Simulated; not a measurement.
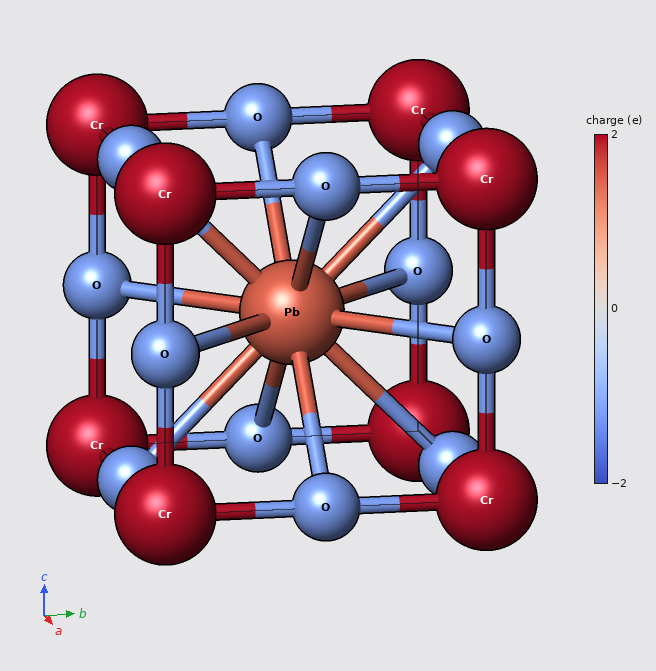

An orthographic ball-and-stick view of the structure, slightly off an axis. The edges of the simulation cell are marked. The atoms of this CrPbO3 cell are coloured by their Bader charge.

Calculation details: unnamed code, DFT, PAW plane waves, PBE; 420 eV cutoff, k-points on a 5×5×5 grid, Fermi-Dirac smearing of 0.1 eV, collinear spins. The state is ferromagnetic. The pressure of the cell is 31 GPa.

### Who donates electrons here and who accepts them?

Most positive: Cr; most negative: O. Charges: about Cr +2.0 e; Pb +1.4 e; O -1.1 e.

The structure is a generated cell, made by putting these elements into a known structure type (the compound may or may not exist in this form); no relaxation was done. It was the input of a calculation with the program.

At this level of theory the cell isn't at rest (compressed, at 31 GPa), so its distances can differ from those at equilibrium, the more so the softer the solid, and its magnetic state may change on relaxation.

Time and hardware: the run behind this (5 atoms in its input) needed 46 s (wall time) on one thread (processor not recorded). The program was a development build.
